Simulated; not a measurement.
## RbCl (001) on Nb(100): work function and capacitance

Aim: how a film of RbCl (001) changes the work function of Nb(100), and how thick it looks to a field.

Program: an electronic-structure code. Level of theory: plane-wave DFT, PBE, built-in PAW. Results are calculated unless marked as measured.

## (1) The starting structure

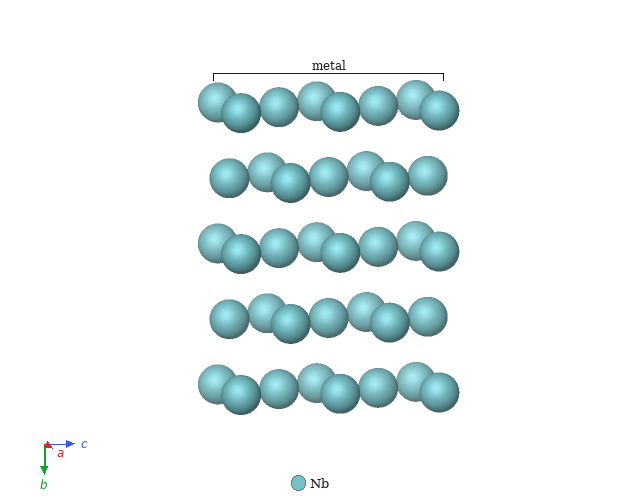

Start, viewed from the side, with the c axis across the page; niobium teal. 1×2×1 cells are drawn. Some periodic images of atoms are drawn too.

The cell holds 10 atoms: 10 Nb. Cell: a = 4.653 Å, b = 4.653 Å, c = 24.616 Å, α = 90.0°, β = 90.0°, γ = 90.0°. Vacuum lies along c.

## (2) The bare metal

The metal alone, strained to the film's lattice, gives the work function from which the change is counted. The dipole correction removes the false field that a one-sided slab makes across the periodic vacuum, so each face gets a flat vacuum level of its own.

input.yaml

```yaml
crystal:
  lattice:
    - [4.65276262, 0.0, 0.0]
    - [0.0, 4.65276262, 0.0]
    - [0.0, 0.0, 24.6160437604]
  atoms:
    - { symbol: Nb, position: [0.0, 0.0, 0.3656152096] }
    - { symbol: Nb, position: [0.5, 0.5, 0.3656152096] }
    - { symbol: Nb, position: [0.0, 0.5, 0.4328076048] }
    - { symbol: Nb, position: [0.5, 0.0, 0.4328076048] }
    - { symbol: Nb, position: [0.0, 0.0, 0.5] }
    - { symbol: Nb, position: [0.5, 0.5, 0.5] }
    - { symbol: Nb, position: [0.0, 0.5, 0.5671923952] }
    - { symbol: Nb, position: [0.5, 0.0, 0.5671923952] }
    - { symbol: Nb, position: [0.0, 0.0, 0.6343847904] }
    - { symbol: Nb, position: [0.5, 0.5, 0.6343847904] }
kpoints:
  mp_grid: { grid: [8, 8, 1] }
hamiltonian:
  xc: pbe
scf:
  occupations: { method: fermi_dirac, width: 0.1 }
  convergence: { dr2_threshold: 1.0e-09 }
efield:
  axis: 3
  dipole_correction: true
  ramp_position: 0.97
  ramp_width: 0.06
relax:
  f_tol: 0.01
  max_steps: 90
  constraints: [{ sites: [0, 1, 2, 3] }]
output:
  write_potential: true
  write_density: true
  volumetric_format: npy
```

The run is started by

```
> dft run input.yaml --threads 4 --pin off --max-ram 12288MiB --backend cpu --events-out ev --progress --plain --runs-dir out
```

Numbers of over 12 decimals in the logs are rounded to 6 here.

What it wrote:

```text
Engine: dft, aarch64-unknown-linux-gnu
Pseudopotentials: kind: paw
Pseudopotential: Nb, paw, valence charge 13, recommended cutoff 420 eV (normal), Nb.paw
Functional definition: PBE
  parameter kappa = 0.804
  parameter beta = 0.066725
  exchange = pbe_x(kappa = kappa, mu = beta*pi^2/3)
  correlation = pbe_c(beta = beta)
Crystal: 10 atoms, lattice volume = 532.893 Å³
Basis set: ecut = 420 eV, 10395 PW (Γ), exchange–correlation on 64×64×360 points (8 copies of the dense FFT grid, shifted against one another)
Bands: 78, of which v1, the nominal top of the filled ones, is band 65 counted from 1 (64 counted from 0)
Symmetry: 16 space group operations
k-points: 15 of 64
Non-local potential: Nb, projectors of the file, l = 0: 3, l = 1: 2, l = 2: 2, l = 3: 1
PAW form: soft (Blöchl's): semilocal exchange-correlation on the pseudo side does not see the compensation charge
PAW one-centre angular grid: Nb, 590 points (default); XC on 64 Gauss nodes
Initial density: superposition of atomic densities (neutral atoms: chi_scale 0, normalization atom), corrected by the library's trained network
Initial wavefunctions: pseudopotential atomic-orbital guess
Functional: x = pbe(κ = 0.804, μ = 0.219515), c = pbe(β = 0.066725)
SCF iter   1: F=—  HF=-45516.349260 eV  |F-HF|=—  |Δ(HF+E_count)|=         —  Δρ=8.40e-3  dr2=5.15e0  ethr=1.77e-3  p=-0.000 e·Å  D=-2.36e-14 V/Å  ΔV_dip=0.00 eV  dr2_dipole=5.67e-10  V_vac-E_F(+/−)=3.99/3.99 eV  ⟨swp⟩=10.2  Hψ=5446  notcnv=0
efield: sawtooth ramp at fractional position 0.9700 (set: `efield.ramp_position`, or a place that a band, a saddle search or an elastic batch's reference lends), width 0.0600; the density the first Hamiltonian is built on has a dipole p = -0.000 e·Å; the dipole correction subtracts the counter field D = -2.36e-14 V/Å, which shifts the + side's vacuum level by +0.00 eV against the − side's; the planar-averaged density in the ramp window peaks in size at 1.6e-5 e/Å³
preconditioner: auto → LDOS  [metal: Δε(μ)=0.044 eV  Ē_g=2.885 eV  σ=0.100 eV  W_gap=0.11  n_scr=96 (ndim 8)  ℏωp=11.4 eV  f_vac=0.572  D(μ)=13.34/eV (n_scr^D=96)  β→1.0]
SCF iter   2: F=—  HF=-45516.208693 eV  |F-HF|=—  |Δ(HF+E_count)|=   1.41e-1  Δρ=4.71e-3  dr2=1.32e0  ethr=1.77e-3  p=-0.000 e·Å  D=-2.32e-6 V/Å  ΔV_dip=0.00 eV  dr2_dipole=6.72e-10  V_vac-E_F(+/−)=3.64/3.64 eV  ⟨swp⟩=2.9  Hψ=1678  notcnv=0
SCF iter   3: F=—  HF=-45516.168064 eV  |F-HF|=—  |Δ(HF+E_count)|=   4.06e-2  Δρ=6.71e-4  dr2=6.07e-3  ethr=1.02e-3  p=-0.000 e·Å  D=-1.06e-6 V/Å  ΔV_dip=0.00 eV  dr2_dipole=1.53e-10  V_vac-E_F(+/−)=3.74/3.74 eV  ⟨swp⟩=2.0  Hψ=1382  notcnv=0
SCF iter   4: F=—  HF=-45516.171256 eV  |F-HF|=—  |Δ(HF+E_count)|=   3.19e-3  Δρ=3.42e-4  dr2=1.78e-3  ethr=4.67e-6  p=-0.000 e·Å  D=-7.50e-7 V/Å  ΔV_dip=0.00 eV  dr2_dipole=1.22e-11  V_vac-E_F(+/−)=3.73/3.73 eV  ⟨swp⟩=2.9  Hψ=1665  notcnv=0
SCF iter   5: F=—  HF=-45516.171168 eV  |F-HF|=—  |Δ(HF+E_count)|=   8.76e-5  Δρ=1.15e-4  dr2=1.40e-4  ethr=1.37e-6  p=-0.000 e·Å  D=-3.66e-7 V/Å  ΔV_dip=0.00 eV  dr2_dipole=1.87e-11  V_vac-E_F(+/−)=3.73/3.73 eV  ⟨swp⟩=2.1  Hψ=1565  notcnv=0
SCF iter   6: F=—  HF=-45516.171199 eV  |F-HF|=—  |Δ(HF+E_count)|=   3.06e-5  Δρ=2.64e-5  dr2=4.23e-5  ethr=1.08e-7  p=-0.000 e·Å  D=-1.37e-7 V/Å  ΔV_dip=0.00 eV  dr2_dipole=3.92e-13  V_vac-E_F(+/−)=3.74/3.74 eV  ⟨swp⟩=2.7  Hψ=1625  notcnv=0
SCF iter   7: F=—  HF=-45516.171323 eV  |F-HF|=—  |Δ(HF+E_count)|=   1.24e-4  Δρ=1.18e-5  dr2=1.73e-6  ethr=3.25e-8  p=-0.000 e·Å  D=-1.08e-8 V/Å  ΔV_dip=0.00 eV  dr2_dipole=1.57e-12  V_vac-E_F(+/−)=3.74/3.74 eV  ⟨swp⟩=2.1  Hψ=1393  notcnv=0
SCF iter   8: F=—  HF=-45516.171648 eV  |F-HF|=—  |Δ(HF+E_count)|=   3.25e-4  Δρ=4.73e-6  dr2=6.46e-7  ethr=1.33e-9  p=-0.000 e·Å  D=-1.46e-9 V/Å  ΔV_dip=0.00 eV  dr2_dipole=6.40e-15  V_vac-E_F(+/−)=3.74/3.74 eV  ⟨swp⟩=2.7  Hψ=2157  notcnv=0
SCF iter   9: F=—  HF=-45516.171648 eV  |F-HF|=—  |Δ(HF+E_count)|=   8.87e-8  Δρ=2.02e-6  dr2=5.15e-8  ethr=4.97e-10  p=-0.000 e·Å  D=-1.41e-9 V/Å  ΔV_dip=0.00 eV  dr2_dipole=4.34e-15  V_vac-E_F(+/−)=3.74/3.74 eV  ⟨swp⟩=2.1  Hψ=1768  notcnv=0
SCF iter  10: F=—  HF=-45516.171648 eV  |F-HF|=—  |Δ(HF+E_count)|=   1.17e-8  Δρ=4.71e-7  dr2=1.57e-9  ethr=3.96e-11  p=0.000 e·Å  D=6.41e-10 V/Å  ΔV_dip=-0.00 eV  dr2_dipole=5.77e-15  V_vac-E_F(+/−)=3.74/3.74 eV  ⟨swp⟩=2.5  Hψ=2146  notcnv=0
SCF iter  11: F=-45516.171648 eV  HF=-45516.171648 eV  |F-HF|=2.91e-11  |Δ(HF+E_count)|=   2.51e-9  Δρ=1.24e-7  dr2=1.78e-10  ethr=1.00e-12  p=0.000 e·Å  D=1.39e-11 V/Å  ΔV_dip=-0.00 eV  dr2_dipole=1.80e-14  V_vac-E_F(+/−)=3.74/3.74 eV  ⟨swp⟩=9.2  Hψ=7224  notcnv=0
SCF 1 converged in 11 iterations: F = -45516.171648 eV  dr2 = 1.78e-10
  greatest PAW one-centre occupation: 0.998 electrons in one spin orbital (limit 2), on the Nb atom at site 7 (counted from 0), in its partial waves of l = 0
relax step   1: F+E_penalty+E_count = -45516.17164787 eV  Δ(F+E_penalty+E_count) = +0.000e0 eV  max|allowed force component| = 1.171e0 eV/Å  Δτ_max = 0.0000 Å  (11 SCF iters, accepted)
Initial density: handed on by an earlier stage of this run
Initial wavefunctions: those handed on with the density
SCF iter   1: F=—  HF=-45516.648329 eV  |F-HF|=—  |Δ(HF+E_count)|=         —  Δρ=1.62e-2  dr2=1.11e1  ethr=3.10e-3  p=-0.000 e·Å  D=-1.04e-7 V/Å  ΔV_dip=0.00 eV  dr2_dipole=2.36e0  V_vac-E_F(+/−)=3.82/3.82 eV  ⟨swp⟩=6.1  Hψ=3011  notcnv=0
efield: sawtooth ramp at fractional position 0.9700 (set: `efield.ramp_position`, or a place that a band, a saddle search or an elastic batch's reference lends), width 0.0600; the density the first Hamiltonian is built on has a dipole p = -0.000 e·Å; the dipole correction subtracts the counter field D = -1.04e-7 V/Å, which shifts the + side's vacuum level by +0.00 eV against the − side's; the planar-averaged density in the ramp window peaks in size at 5.6e-7 e/Å³
preconditioner: auto → LDOS  [metal: Δε(μ)=0.020 eV  Ē_g=2.937 eV  σ=0.100 eV  W_gap=0.05  n_scr=96 (ndim 8)  ℏωp=11.4 eV  f_vac=0.575  D(μ)=12.37/eV (n_scr^D=88)  β→1.0]
SCF iter   2: F=—  HF=-45516.234620 eV  |F-HF|=—  |Δ(HF+E_count)|=   4.14e-1  Δρ=6.16e-3  dr2=5.37e-1  ethr=3.10e-3  p=0.009 e·Å  D=3.00e-3 V/Å  ΔV_dip=-0.07 eV  dr2_dipole=3.58e-2  V_vac-E_F(+/−)=3.71/3.78 eV  ⟨swp⟩=2.3  Hψ=1772  notcnv=0
SCF iter   3: F=—  HF=-45516.200312 eV  |F-HF|=—  |Δ(HF+E_count)|=   3.43e-2  Δρ=2.73e-3  dr2=1.36e-1  ethr=4.13e-4  p=0.013 e·Å  D=4.57e-3 V/Å  ΔV_dip=-0.11 eV  dr2_dipole=5.55e-3  V_vac-E_F(+/−)=3.65/3.76 eV  ⟨swp⟩=2.5  Hψ=1746  notcnv=0
[...]
SCF iter  11: F=-45516.407366 eV  HF=-45516.407366 eV  |F-HF|=2.26e-10  |Δ(HF+E_count)|=   1.45e-9  Δρ=9.17e-8  dr2=1.61e-10  ethr=1.00e-12  p=0.016 e·Å  D=5.46e-3 V/Å  ΔV_dip=-0.13 eV  dr2_dipole=6.74e-13  V_vac-E_F(+/−)=3.61/3.75 eV  ⟨swp⟩=8.5  Hψ=7034  notcnv=0
SCF 3 converged in 11 iterations: F = -45516.407366 eV  dr2 = 1.61e-10
relax step   3: F+E_penalty+E_count = -45516.40736644 eV  Δ(F+E_penalty+E_count) = -2.192e-1 eV  max|allowed force component| = 1.022e-1 eV/Å  Δτ_max = 0.1439 Å  (11 SCF iters, accepted)
[...]
relax step   4: F+E_penalty+E_count = -45516.40957554 eV  Δ(F+E_penalty+E_count) = -2.209e-3 eV  max|allowed force component| = 6.195e-2 eV/Å  Δτ_max = 0.0469 Å  (10 SCF iters, accepted)
SCF iter   1: F=—  HF=-45516.414159 eV  |F-HF|=—  |Δ(HF+E_count)|=         —  Δρ=1.62e-3  dr2=1.02e-1  ethr=1.06e-3  p=0.016 e·Å  D=5.57e-3 V/Å  ΔV_dip=-0.14 eV  dr2_dipole=1.56e-2  V_vac-E_F(+/−)=3.62/3.75 eV  ⟨swp⟩=2.1  Hψ=1565  notcnv=0
efield: sawtooth ramp at fractional position 0.9700 (set: `efield.ramp_position`, or a place that a band, a saddle search or an elastic batch's reference lends), width 0.0600; the density the first Hamiltonian is built on has a dipole p = 0.016 e·Å; the dipole correction subtracts the counter field D = 5.57e-3 V/Å, which shifts the + side's vacuum level by -0.14 eV against the − side's; the planar-averaged density in the ramp window peaks in size at 6.1e-7 e/Å³
preconditioner: auto → LDOS  [metal: Δε(μ)=0.004 eV  Ē_g=2.889 eV  σ=0.100 eV  W_gap=0.01  n_scr=96 (ndim 8)  ℏωp=11.4 eV  f_vac=0.574  D(μ)=12.15/eV (n_scr^D=78)  β→1.0]
SCF iter   2: F=—  HF=-45516.411249 eV  |F-HF|=—  |Δ(HF+E_count)|=   2.91e-3  Δρ=6.18e-4  dr2=1.53e-2  ethr=7.82e-5  p=0.019 e·Å  D=6.59e-3 V/Å  ΔV_dip=-0.16 eV  dr2_dipole=7.08e-4  V_vac-E_F(+/−)=3.59/3.75 eV  ⟨swp⟩=1.0  Hψ=1350  notcnv=0
SCF iter   3: F=—  HF=-45516.410870 eV  |F-HF|=—  |Δ(HF+E_count)|=   3.80e-4  Δρ=1.81e-4  dr2=1.27e-3  ethr=1.18e-5  p=0.017 e·Å  D=5.88e-3 V/Å  ΔV_dip=-0.14 eV  dr2_dipole=1.69e-4  V_vac-E_F(+/−)=3.60/3.75 eV  ⟨swp⟩=2.0  Hψ=1382  notcnv=0
SCF iter   4: F=—  HF=-45516.410804 eV  |F-HF|=—  |Δ(HF+E_count)|=   6.60e-5  Δρ=4.21e-5  dr2=3.16e-5  ethr=9.77e-7  p=0.017 e·Å  D=5.84e-3 V/Å  ΔV_dip=-0.14 eV  dr2_dipole=4.11e-6  V_vac-E_F(+/−)=3.61/3.75 eV  ⟨swp⟩=2.0  Hψ=1571  notcnv=0
SCF iter   5: F=—  HF=-45516.410946 eV  |F-HF|=—  |Δ(HF+E_count)|=   1.42e-4  Δρ=1.02e-5  dr2=1.49e-6  ethr=2.43e-8  p=0.017 e·Å  D=5.77e-3 V/Å  ΔV_dip=-0.14 eV  dr2_dipole=2.83e-9  V_vac-E_F(+/−)=3.61/3.75 eV  ⟨swp⟩=3.0  Hψ=1843  notcnv=0
SCF iter   6: F=—  HF=-45516.411276 eV  |F-HF|=—  |Δ(HF+E_count)|=   3.30e-4  Δρ=4.48e-6  dr2=4.59e-7  ethr=1.15e-9  p=0.017 e·Å  D=5.71e-3 V/Å  ΔV_dip=-0.14 eV  dr2_dipole=1.89e-7  V_vac-E_F(+/−)=3.61/3.75 eV  ⟨swp⟩=2.8  Hψ=2066  notcnv=0
SCF iter   7: F=—  HF=-45516.411276 eV  |F-HF|=—  |Δ(HF+E_count)|=   8.19e-8  Δρ=1.90e-6  dr2=7.30e-8  ethr=3.53e-10  p=0.017 e·Å  D=5.67e-3 V/Å  ΔV_dip=-0.14 eV  dr2_dipole=5.58e-9  V_vac-E_F(+/−)=3.61/3.75 eV  ⟨swp⟩=2.2  Hψ=1609  notcnv=0
SCF iter   8: F=—  HF=-45516.411276 eV  |F-HF|=—  |Δ(HF+E_count)|=   1.53e-8  Δρ=6.13e-7  dr2=1.06e-8  ethr=5.61e-11  p=0.017 e·Å  D=5.66e-3 V/Å  ΔV_dip=-0.14 eV  dr2_dipole=1.65e-10  V_vac-E_F(+/−)=3.61/3.75 eV  ⟨swp⟩=2.3  Hψ=1710  notcnv=0
SCF iter   9: F=-45516.411276 eV  HF=-45516.411276 eV  |F-HF|=3.06e-10  |Δ(HF+E_count)|=   1.76e-9  Δρ=1.59e-7  dr2=3.67e-10  ethr=1.00e-12  p=0.017 e·Å  D=5.66e-3 V/Å  ΔV_dip=-0.14 eV  dr2_dipole=4.02e-11  V_vac-E_F(+/−)=3.61/3.75 eV  ⟨swp⟩=7.5  Hψ=7836  notcnv=0
SCF 5 converged in 9 iterations: F = -45516.411276 eV  dr2 = 3.67e-10
relax step   5: F+E_penalty+E_count = -45516.41127612 eV  Δ(F+E_penalty+E_count) = -1.701e-3 eV  max|allowed force component| = 5.452e-3 eV/Å  Δτ_max = 0.0204 Å  (9 SCF iters, accepted)
NSCF: frozen V_eff on 15 k-points
the band table was solved once a step of the walk had ended and its energy, with any forces and stress, was formed, with the checks that follow a solve (5225 applications of the Hamiltonian). They found nothing against the state; the energy, forces and stress were not computed again (output.eigenvalues in the input reference)
WARN: The output density's exchange-correlation potential varies sharply where the density is thin. Do not read a vacuum level from v_tot or v_xc, or from such a field of the output density. On a cell that repeats whose density bears no net charge and no dipole along the vacuum's axis use v_es (v_loc + v_h of the components); under efield.dipole_correction with no amplitude use v_es + v_field, which holds any externa [...]
SCF converged after 9 iterations
Free energy (F): -45516.411276 eV
Harris-Foulkes:  -45516.411276 eV  (|F-HF|=3.06e-10)
Internal energy: -45515.992746 eV  (E = F + TS)
E sigma→0 (E₀):  -45516.202011 eV
Entropy (-TS):   -0.418530 eV (-41.853 meV/atom)
Fermi energy:    3.770241 eV
Dipole field:    D = 0.005662 V/Å  (p = 0.016674 e·Å, saw-weighted, corrected)
Work function:   Φ+ = 3.6100 eV   Φ− = 3.7493 eV
Levels:          The Fermi level and band energies are counted from a zero that moves with the ramp; work functions are not
--- Per-component energies (eV) ---
  E_band       = -2525.870874
  E_kinetic    = 3935.337092
  E_local      = -137543.713793  (includes V_loc(G=0)·N_el)
  E_nonlocal   = 1204.274807
  E_hartree    = 66536.989114
  E_xc         = -1746.900355
  E_vxc        = -2117.893405  (∫ρ·V_xc dr)
  E_paw        = -30735.111425  (= ΣΔE_a)
  E_vpaw       = -1077.869031  (= ΣTr[D̂ρ^β])
  E_aug_tail   = 0.000069  (compensation charges beyond the density's cutoff)
  E_efield     = 0.000047  (sawtooth field / dipole correction)
  E_vefield    = 0.014664  (∫n·V_field dr)
  E_ewald      = 52833.131698
  E_smearing   = -0.418530  (= −TS)
  E_closure    = 0.000000  (closes the sum)
  Σ components = -45516.411276   (vs F -45516.411276, Δ=0.00e0)
--- Forces (eV/Å), atoms counted from 1 ---
  atom   1  Nb     0.00000000     0.00000000     1.21028112
  atom   2  Nb     0.00000000     0.00000000     1.21028112
  atom   3  Nb    -0.00000000     0.00000000    -1.20796060
  atom   4  Nb    -0.00000000     0.00000000    -1.20796060
  atom   5  Nb    -0.00000000     0.00000000     0.00442884
  atom   6  Nb    -0.00000000     0.00000000     0.00442884
  atom   7  Nb     0.00000000     0.00000000    -0.00130191
  atom   8  Nb     0.00000000     0.00000000    -0.00130191
  atom   9  Nb     0.00000000     0.00000000    -0.00545180
  atom  10  Nb     0.00000000    -0.00000000    -0.00545180
  max |Σ_I F_I| component: 8.72e-6 eV/Å
--- Band table (eV; the first three rows and the last of 15) ---
  k-point 0: bands = [... 61 lower, 3.9504, 3.9504, 3.9791, 3.9791, 4.0720, 4.1588, 4.1588, 4.5542, ... 9 higher]
  k-point 1: bands = [... 61 lower, 3.7296, 3.7389, 3.8487, 3.9733, 4.0090, 4.1071, 4.2485, 4.3751, ... 9 higher]
  k-point 2: bands = [... 61 lower, 3.3127, 3.3894, 3.4368, 3.7207, 3.9705, 4.0508, 4.2543, 4.2699, ... 9 higher]
  k-point 14: bands = [... 61 lower, 3.2975, 3.3413, 3.3413, 3.6336, 3.6336, 4.3182, 4.3182, 4.5795, ... 9 higher]
--- Relaxed structure (5 steps of the walk, 5 accepted, 0 SCFs on fresh bases) ---
  F+E_penalty+E_count = -45516.41127612 eV   max|allowed force component| = 5.452e-3 eV/Å
  atoms:
    - { symbol: Nb, position: [0.0, 0.0, 0.365615] }
    - { symbol: Nb, position: [0.500000, 0.500000, 0.365615] }
    - { symbol: Nb, position: [0.0, 0.500000, 0.4328076048] }
    - { symbol: Nb, position: [0.500000, 0.0, 0.4328076048] }
    - { symbol: Nb, position: [0.0, 0.0, 0.500169] }
    - { symbol: Nb, position: [0.500000, 0.500000, 0.500169] }
    - { symbol: Nb, position: [0, 0.500000, 0.569156] }
    - { symbol: Nb, position: [0.500000, 0, 0.569156] }
    - { symbol: Nb, position: [0, 0.0, 0.628231] }
    - { symbol: Nb, position: [0.500000, 0.500000, 0.628231] }
```

The job ended after 80 s (4 threads of Arm Neoverse V1, shared host; peak memory 1.3 GiB; 5.3 min of CPU time).

Relaxation path:

```
step  energy less that of the first step (eV)  largest force component (eV/Å)
   1                                   0.0000                          1.1714
   2                                  -0.0165                          1.4690
   3                                  -0.2357                          0.1022
   4                                  -0.2379                          0.0619
   5                                  -0.2396                          0.0055
```

The run keeps the 16 symmetry operations that it works with, so distortions that break them were not tested.

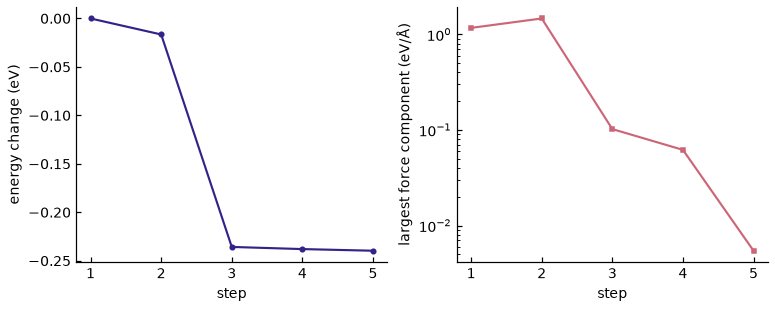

Energy and largest force along the relaxation.

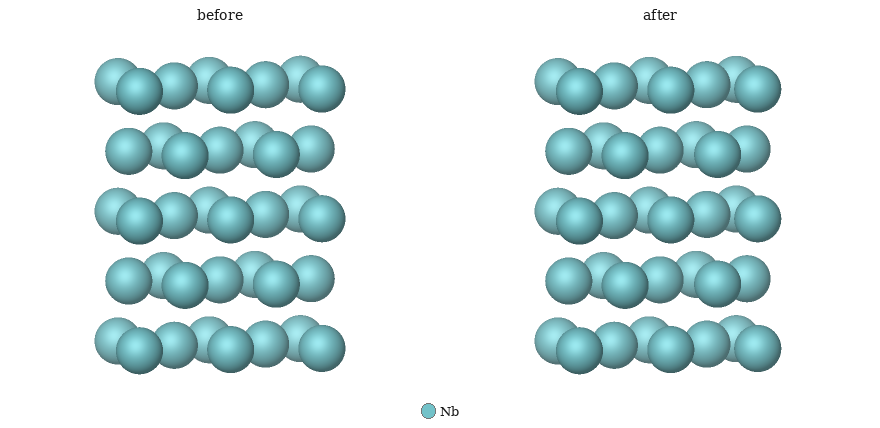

Before and after, at one scale.

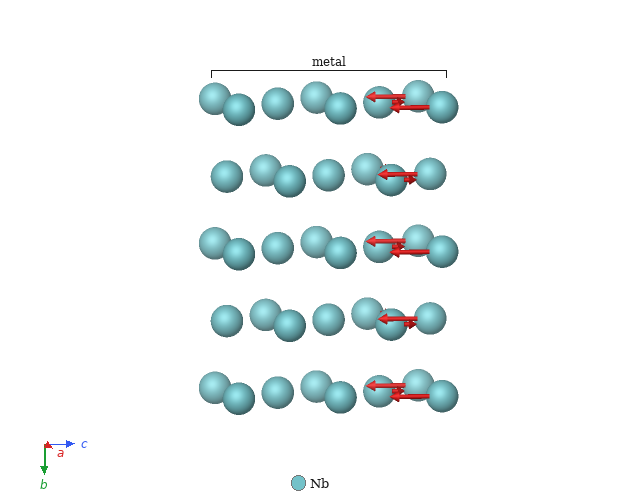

Displacements in the relaxation, exaggerated; the longest in the cell stands for 0.15 Å. 1×2×1 cells are drawn. Some periodic images of atoms are drawn too.

The atoms that moved most (Å):

```
atom     dx     dy      dz  length
Nb10  0.000  0.000  -0.151   0.151
 Nb9  0.000  0.000  -0.151   0.151
 Nb7  0.000  0.000   0.048   0.048
 Nb8  0.000  0.000   0.048   0.048
```

This step gave:

| Quantity | Value |
| --- | --- |
| energy at zero smearing | -45516.2020 eV |
| work function, upper face | 3.610 eV |
| work function, lower face | 3.749 eV |
| dipole along the normal | 0.01667 e·Å |
| step between the vacuum levels | -0.1394 eV |

Running mean over 1.654 and then 3.29 Å of the planar mean; the ramp of the sawtooth is left out. Table of electron's electrostatic potential energy less the Fermi level by z:

| z (Å) | electron's electrostatic potential energy less the Fermi level (eV) |
| --- | --- |
| 4 | 3.74 |
| 5 | 3.69 |
| 6 | 3.26 |
| 7 | 0.794 |
| 8 | -3.55 |
| 9 | -7.80 |
| 10 | -10.6 |
| 11 | -11.0 |
| 12 | -10.9 |
| 13 | -11.2 |
| 14 | -11.6 |
| 15 | -10.2 |
| 16 | -6.20 |
| 17 | -1.29 |
| 18 | 2.40 |
| 19 | 3.46 |
| 20 | 3.59 |
| 21 | 3.61 |

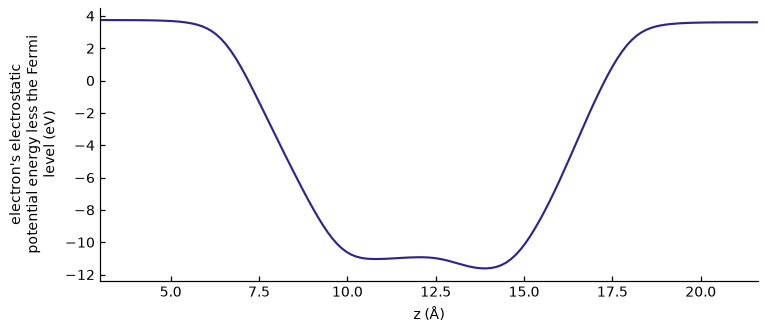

Electron's electrostatic potential energy less the Fermi level against z.

The relaxation took 5 steps and lowered the energy by 0.24 eV; the largest force on the free atoms ends at 0.0055 eV/Å.

The work function of the upper face is 3.61 eV.

(Part 1 of 5 ends here.)

[Logs are printed without paths, hosts, clocks, repeated set-up lines and the standing remarks that a program may print on its own settings, such as how far it seeks lower states.]

[Hosts, paths, dates, database ids (printed as entryN), source tags and the programs' standing remarks are cut or masked in the printed files.]

[Maps of the electrostatic potential energy from the program leave out the sawtooth potential of an applied field or a dipole correction, so their vacuum need not be flat; planar profiles and work functions include it.]
